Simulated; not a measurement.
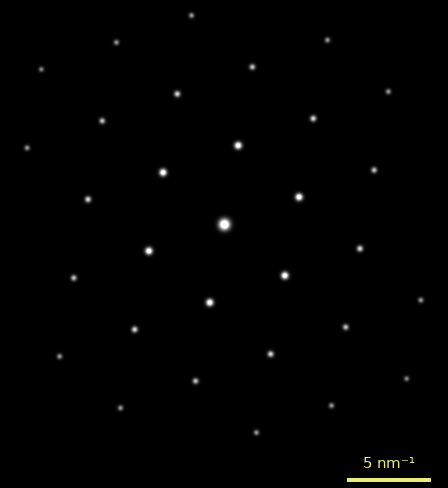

The pattern is a kinematic simulation for 200 kV electrons (no multiple scattering; isotropic B = 0.3 Å²).

It belongs to HoSe, space group Fm-3m (No. 225), a = 5.883 Å. Structure: the input geometry of an electronic-structure calculation (not necessarily at equilibrium).

Question: Determine the zone axis from the geometry of the pattern.

Answer: The spots form a hexagonal net with both shortest vectors at d = 2.08 Å, 60.0° apart. They index as -2 2 0 and -2 0 2, so the zone axis is [111] (or an equivalent direction of <111>).

Question: Which reflections of this zone are missing, and why?

Answer: The lattice centring (F) removes all reflections that break h + k = 2n, h + l = 2n.

Question: List the strongest reflections.

Answer: Strongest reflections with d > 0.80 Å, one of each family (|F|² from tabulated Gaussian fits of the electron scattering factors, times a small damping for the curvature of the Ewald sphere):

| hkl | d (Å) | I (strongest = 100) |
| --- | --- | --- |
| 2 0 -2 | 2.080 | 100 |
| 4 -2 -2 | 1.201 | 31 |
| 4 0 -4 | 1.040 | 21 |

Cost: the calculation behind this (2 atoms in its input, 2 SCF iterations) took 72 s (wall time) on 2 threads (processor not recorded). The program was a development build.
